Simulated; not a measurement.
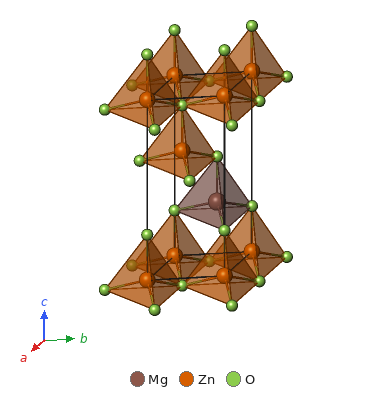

The image is a polyhedral drawing of a crystal, viewed slightly off an axis. The frame is the conventional unit cell; atoms at its boundary are shown with their periodic copies. Some neighbours outside the box are added.

MgZn2O3, space group P3m1 (No. 156), a = 3.268 Å, b = 3.268 Å, c = 7.964 Å, α = 90.00°, β = 90.00°, γ = 120.00°. Origin of the cell: a structure type filled with these elements by a generator (whether the compound takes this form wasn't checked). Earlier steps of the study may have refined or changed the cell and positions. The program was used for an electronic-structure calculation on it.

This one geometry was computed with an electronic-structure code (DFT, plane waves, PAW) at three levels of theory: PBEsol, r2SCAN and PBE.

**Which level gives the highest pressure at this volume, and what does that say about its equilibrium volume?**

Highest: PBE (0.0 GPa), which points to the largest equilibrium volume. Lowest, with the smallest volume: PBEsol (-4.9 GPa) and r2SCAN (-5.1 GPa). Levels within 0.5 GPa of each other can't be told apart.

**How does the band gap change with the level of theory?**

PBEsol: a gap of 1.13 eV, direct; PBE: a gap of 1.24 eV, direct; r2SCAN: a gap of 1.69 eV, direct.

**Collect the results in a table.**

| level | cutoff (eV) | k-mesh of the run's cell | gap (eV) | pressure (GPa) |
| --- | --- | --- | --- | --- |
| PBEsol | 420 | 12×12×4 | 1.13 | -4.9 |
| r2SCAN | 500 | 12×12×4 | 1.69 | -5.1 |
| PBE | 420 | 12×12×4 | 1.24 | 0.0 |

Gaps are taken on the k-mesh or band path of each run.

Wall time of the runs with 6 atoms in the input: PBEsol single point, 3.2 min; PBE single point, 3.6 min; r2SCAN single point, 4.3 min. They ran on one thread of AMD EPYC (Zen 3). Launch command: `dft run input.yaml --threads 1 --pin off --max-ram 2560MiB --backend cpu --events-out ev --progress --plain --runs-dir out`. Each time covers all that its run computed. The hosts were shared, and the program was a development build.
